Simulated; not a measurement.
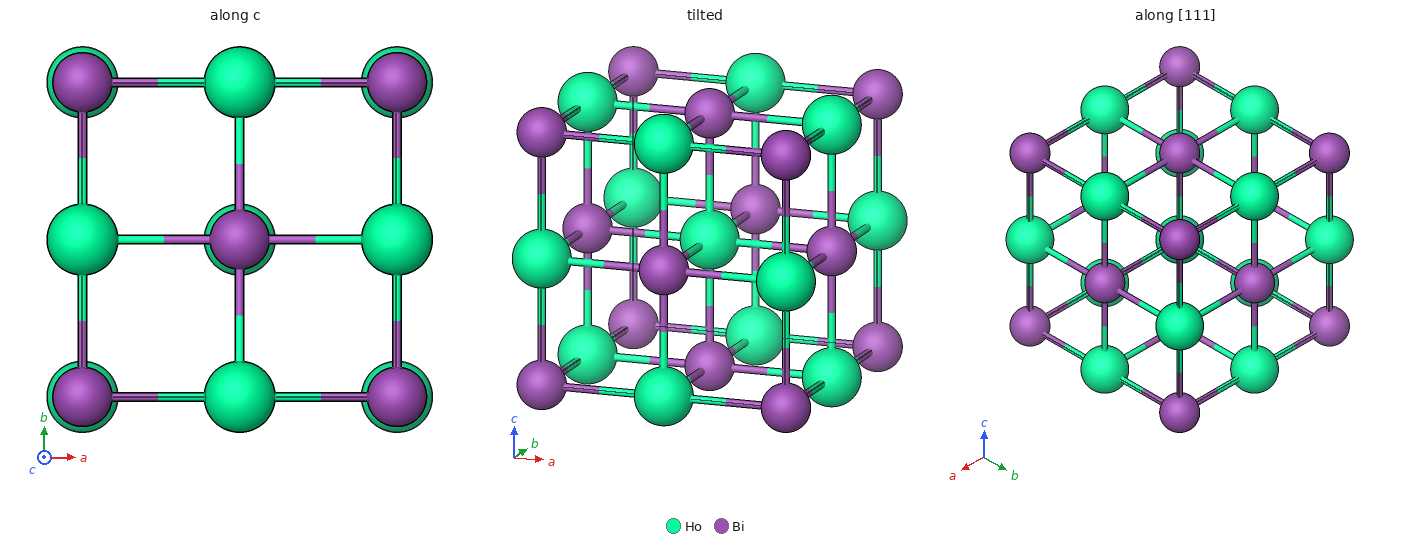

The image is a ball-and-stick drawing of a crystal, viewed along the c axis, slightly off an axis and along [111]. The edges of the conventional unit cell are marked. Cell: a = 6.249 Å, b = 6.249 Å, c = 6.249 Å, α = 90.00°, β = 90.00°, γ = 90.00°.

Characterise what is shown.

The structure is one of HoBi. It belongs to space group Fm-3m (No. 225) and has a face-centred cubic lattice. Prototype: rock salt (NaCl type). The cell comprises 4 formula units: 4 Ho, 4 Bi. The Ho atoms are each bonded to six Bi in an octahedral arrangement at about 3.1 Å. Bi is linked to six Ho in an octahedral arrangement at about 3.1 Å. The bonds build a three-dimensional framework.

The cell started as a structure type known for this compound. Earlier steps of the study may have refined or changed the cell and positions. It went into a calculation with the program.

Timing: the PBEsol single point behind this (2 atoms in its input) took 54 s on 4 threads (processor not recorded). The program was a development build.
